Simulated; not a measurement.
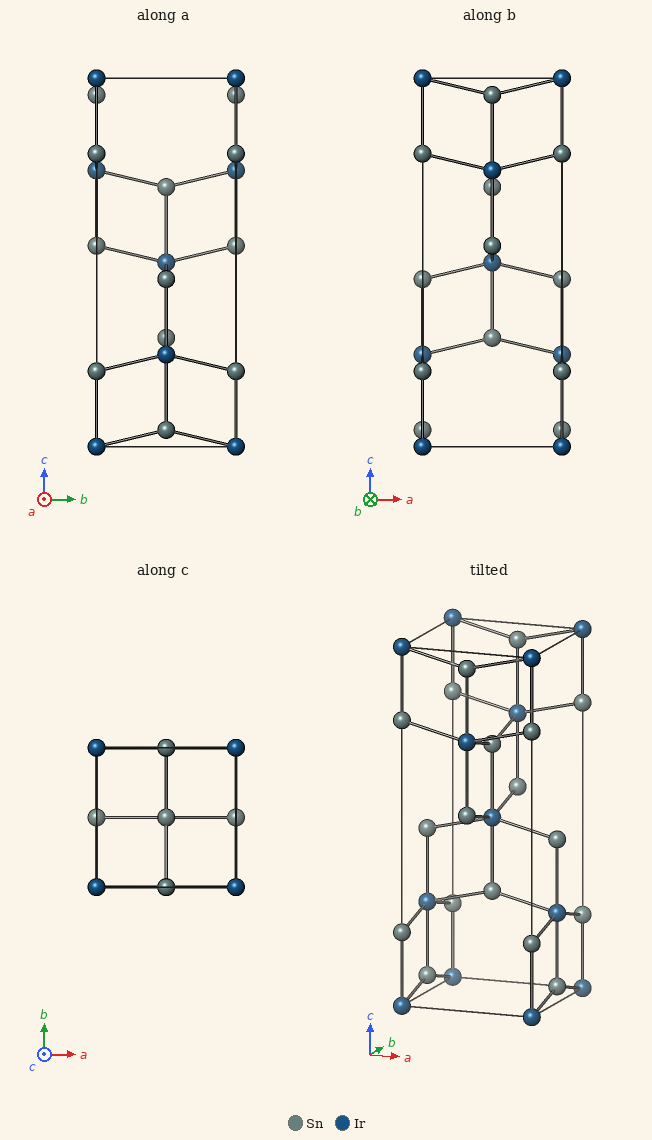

Structure drawing (ball-and-stick), viewed along the a axis, along the b axis, along the c axis and slightly off an axis. The outline marks the conventional unit cell.

Lattice parameters: a = 5.0677 Å, b = 5.0677 Å, c = 13.3919 Å, α = 90.000°, β = 90.000°, γ = 90.000°.

> Reconstruct the structure as a CIF in P1 with every atom of the cell, with free fractional coordinates to two decimals.

```cif
data_structure
_symmetry_space_group_name_H-M 'P 1'
_symmetry_Int_Tables_number 1
_cell_length_a 5.0677
_cell_length_b 5.0677
_cell_length_c 13.3919
_cell_angle_alpha 90.000
_cell_angle_beta 90.000
_cell_angle_gamma 90.000
_cell_volume 343.93
loop_
_atom_site_label
_atom_site_type_symbol
_atom_site_fract_x
_atom_site_fract_y
_atom_site_fract_z
_atom_site_occupancy
Sn1 Sn 0.00 0.00 0.20 1
Sn2 Sn 0.00 0.50 0.45 1
Sn3 Sn 0.00 0.50 0.05 1
Sn4 Sn 0.50 0.50 0.30 1
Ir1 Ir 0.00 0.00 0.00 1
Ir2 Ir 0.00 0.50 0.25 1
Sn5 Sn 0.50 0.50 0.70 1
Sn6 Sn 0.50 0.00 0.95 1
Sn7 Sn 0.50 0.00 0.55 1
Sn8 Sn 0.00 0.00 0.80 1
Ir3 Ir 0.50 0.50 0.50 1
Ir4 Ir 0.50 0.00 0.75 1
```

The cell started as a structure type filled with these elements by a generator (whether the compound takes this form wasn't checked). What is shown is the relaxed result from DFT PBE, scalar-relativistic, plane waves, PAW.

Cost: the PBE cell relaxation behind this (6 atoms in its input) took 2.8 min of wall time on one thread of Intel Xeon Platinum 8375C (Ice Lake), with a peak memory of 0.94 GiB. Command: `dft run input.yaml --threads 1 --pin off --max-ram 2560MiB --backend cpu --events-out ev --progress --plain --runs-dir out`. The host was shared with other jobs. The program was a development build.
